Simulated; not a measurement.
System: zincblende ZnSe, space group F-43m, 2 atoms in the primitive cell, relaxed with r2SCAN, then under −2 % hydrostatic strain; cubic a = 5.552 Å. Run without spin-orbit coupling: r2SCAN, built-in PAW set, 8×8×8 k mesh, 500 eV cutoff, fixed occupations. Run with it: r2SCAN, built-in PAW set, 8×8×8 k mesh, 500 eV cutoff, fixed occupations. Neither carries moments.

Without spin-orbit coupling the direct gap is 2.14 eV at Γ.

What does spin-orbit coupling change near the gap?

Answer. The threefold valence top at Γ (six states with spin) splits into a fourfold level on top and a twofold one 0.37 eV below it, the split-off level. The vertical gap goes from 2.14 to 2.01 eV at Γ. A third of the splitting is 0.12 eV, which accounts for the change at Γ: the fourfold level rises by about that much. The smallest gap over all k points computed narrows from 2.14 eV (valence top at Γ, conduction bottom at Γ) to 2.01 eV.

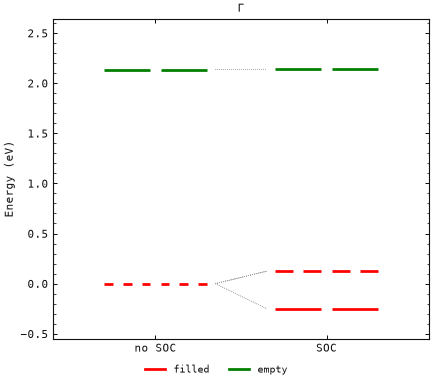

Levels at Γ, each bar one state with spin counted. Zero is the valence top without spin-orbit coupling, and the two sets are aligned on the mean of the six top valence states at Γ.

The PAW data sets were made with another functional. LDA, GGA and most meta-GGA functionals understate gaps.

Timing: of two timed runs behind this (inputs of 2 atoms), the shorter took 2.7 s of wall time and the longer 22 s, on 2 threads of AMD EPYC 7R13 (Zen 3), plus one NVIDIA H100 GPU for one of the runs. For example: r2SCAN single point, 2.7 s on 2 threads. The hosts were shared, so the times are rough. The program was a development build.
